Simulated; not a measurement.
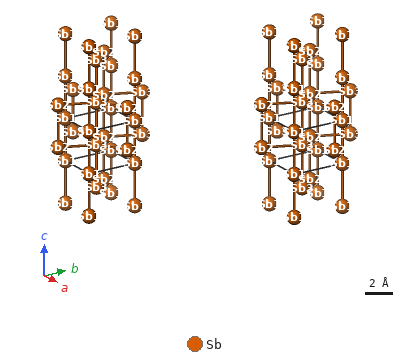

Two geometries of solid Sb (a generated structure, set up in P6/mmm), drawn at one scale. One is the start of a relaxation, the other its converged end. A ball-and-stick model of the cell of the calculation, repeated 1 × 1 × 2 with one cell outlined, seen slightly off an axis.

Level of theory: DFT, BLYP, plane waves (420 eV) with PAW, scalar-relativistic. Settings: plane-wave cutoff 420 eV; k-point mesh 7 × 7 × 10; occupations fermi dirac; smearing width 0.1 eV; no spin polarisation; cell and atoms relaxed; force threshold 0.01 eV/Å; at most 60 steps.

Which one is relaxed?

Answer. The right one is the relaxed one. Phase: omega (AlB2-type). After 4 accepted moves (5 points after the start) the energy has fallen by 0.192 eV per cell of the calculation. All forces vanish by symmetry, so only the cell relaxes. The pressure goes from 6.50 to −0.01 GPa. The SCF was repeated once at an unchanged geometry on a basis and grid sized afresh for the cell, which shifted the energy by 1.6 meV per cell of the calculation at most. The atoms keep their places relative to the cell (all moves are under 0.005 Å). The drawn cell changes as follows: a = b 5.356 → 5.634 Å (+5.2 %), c 3.283 → 3.329 Å (+1.4 %); the volume changes by +12.2 %. Some distances before and after: Sb2–Sb3 3.092 → 3.253 Å, Sb1–Sb1 3.283 → 3.329 Å. The space group stays P6/mmm (No. 191).

Run time: the BLYP relaxation behind this (3 atoms in its input) took 17 s (wall time) on 2 threads of Arm Neoverse V1. The host was shared with other jobs. The program was a development build.
